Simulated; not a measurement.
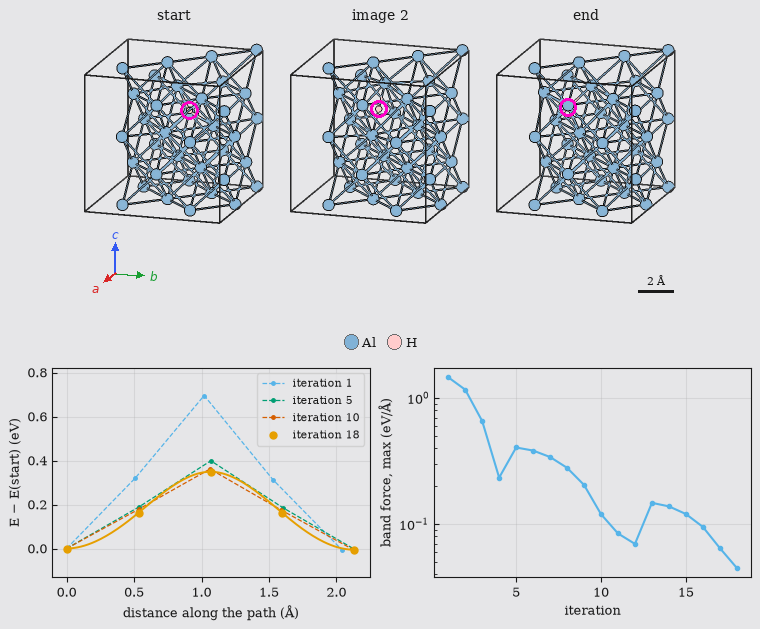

A nudged-elastic-band calculation for Al with an interstitial H (33 atoms in the cell). Images are numbered from 0 (start) to 4 (end). The plot follows the band through its iterations. A ball-and-stick model of the simulation cell (origin moved), seen slightly off an axis. The moving atom is ringed, with any periodic copies. Bonds to atoms that aren't drawn are left out.

These are results of an electronic-structure code, DFT PBE, scalar-relativistic, plane waves, PAW, not measurements. Settings: plane-wave cutoff 420 eV; k-point mesh 2 × 2 × 2; Gaussian smearing 0.05 eV; 3 movable images; climbing image; force threshold 0.05 eV/Å; iteration limit 29; optimiser FIRE; largest step 0.5 Å.

How did the profile develop, and is the result final?

Answer. The run is converged, with reservations. The band converged in 18 iterations. The largest component of the band force went from 1.5 to 0.045 eV/Å. The climbing image converged on the top of the path. Its curvatures weren't checked. The step length is far from the usual. The first iteration put the highest image at 0.70 eV. Forward barrier 0.35 eV, backward barrier 0.35 eV, with image 2 at the top; the reaction energy is −0.01 eV.

Limits of the set-up: the k-point mesh may be coarse for a cell with partly filled bands; the periodic images lie only 8.1 Å apart, so the values are limited by the cell's size.

PAW datasets: the set soft_1.

The PBE path search behind this (33 atoms in its input) took 9.5 min on 2 threads of Arm Neoverse V1, with a peak memory of 1.6 GiB. Command: `dft run input.yaml --threads 2 --pin off --max-ram 5120MiB --backend cpu --events-out ev --progress --plain --runs-dir out`. The host was shared, so the time is rough. The program was a development build.
